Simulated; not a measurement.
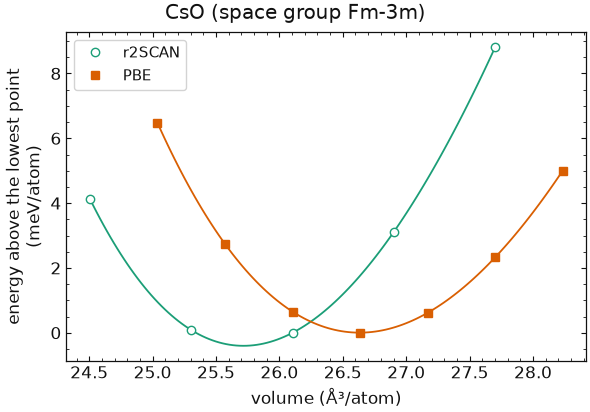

The plot gives the computed energy above the lowest point against volume, with one curve for each functional, for CsO (space group Fm-3m).

How it was computed, with a development build: equation of state of a cubic crystal from periodic Kohn-Sham density functional theory without spin, third-order Birch-Murnaghan fit to the free energies; pressure corrected for the finite basis.

```json
{"setting": "structure type", "value": "rock salt"}
{"setting": "atoms in cell", "value": "2"}
{"setting": "space group number", "value": "225"}
{"setting": "lattice centring", "value": "face-centred primitive"}
{"setting": "occupation method", "value": "Fermi–Dirac"}
{"setting": "datasets", "value": "soft-1 PAW"}
{"setting": "density tolerance", "value": "1e-07 eV"}
{"setting": "bands", "value": "12"}
{"setting": "density cutoff ratio", "value": "4"}
{"setting": "search for lower states", "value": "default"}
```

Settings that differ: r2SCAN: wave cutoff 500 eV, k mesh 10×10×10, occupation width 0.1 eV; PBE: wave cutoff 420 eV, k mesh 16×16×16, occupation width 0.0612 eV.

**Order the curves by fitted equilibrium volume, smallest first.**

r2SCAN 25.72, PBE 26.63 Å³/atom.

**Order the curves by fitted bulk modulus, smallest first.**

PBE 18.9, r2SCAN 22.8 GPa.

Note: cubic model structure, not the ambient form; no spin polarisation, a magnetic state may lie lower.
